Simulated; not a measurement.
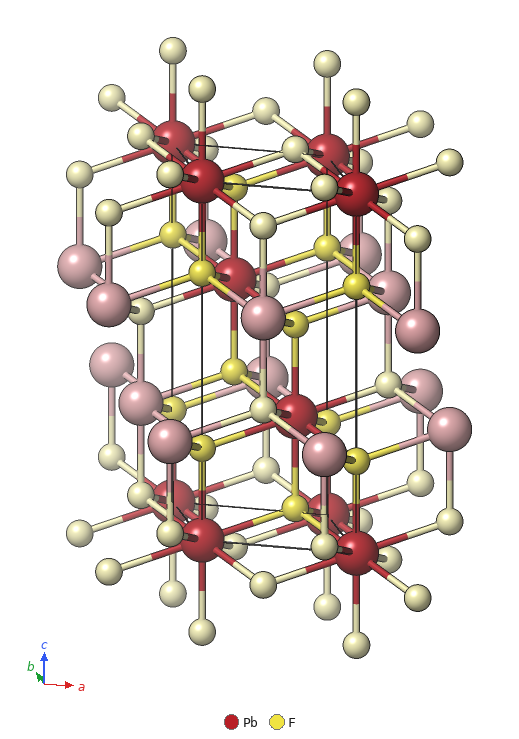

The figure gives a ball-and-stick picture of the atoms, viewed slightly off an axis. The edges of the conventional unit cell are marked. Every bond is drawn to its end, so some atoms lie outside the box, in fainter colours.

PbF$_{2}$, space group R-3m (No. 166), a = 4.354 Å, b = 4.354 Å, c = 9.814 Å, α = 90.00°, β = 90.00°, γ = 120.00°. Starting structure: a structure type filled with these elements by a generator (whether the compound takes this form wasn't checked). The cell was then strained or its atoms displaced on purpose. The program was used for an electronic-structure calculation on it.

This one geometry was computed with an electronic-structure code (DFT, plane waves, PAW) at three levels of theory: HSE06, PBE and r2SCAN. It was relaxed with r2SCAN and then strained.

### Which level gives the highest pressure at this volume, and what does that say about its equilibrium volume?

Highest: PBE (0.5 GPa), which points to the largest equilibrium volume. Lowest, with the smallest volume: r2SCAN (-2.4 GPa). Levels within 0.5 GPa of each other can't be told apart.

### How does the band gap change with the level of theory?

PBE: a gap of 4.39 eV, indirect; r2SCAN: a gap of 4.91 eV, indirect; HSE06: a gap of 5.74 eV, indirect.

### Collect the results in a table.

| level | cutoff (eV) | k-mesh of the run's cell | gap (eV) | pressure (GPa) |
| --- | --- | --- | --- | --- |
| HSE06 | 420 | 6×6×6 | 5.74 | -1.2 |
| PBE | 420 | 8×8×8 | 4.39 | 0.5 |
| r2SCAN | 500 | 8×8×8 | 4.91 | -2.4 |

Gaps are taken on the k-mesh, the band path or extra points of each run.

Wall time of the runs with 3 atoms in the input: PBE single point, 2 s; r2SCAN single point, 5.3 s; HSE06 single point, 82 s. They ran on 4 threads of Arm Neoverse N1. Launch command: `dft run input.yaml --threads 4 --pin off --max-ram 4608MiB --backend cpu --events-out ev --progress --plain --runs-dir out`. The times give a sense of scale, and aren't a controlled comparison. The hosts were shared, and the program was a development build.
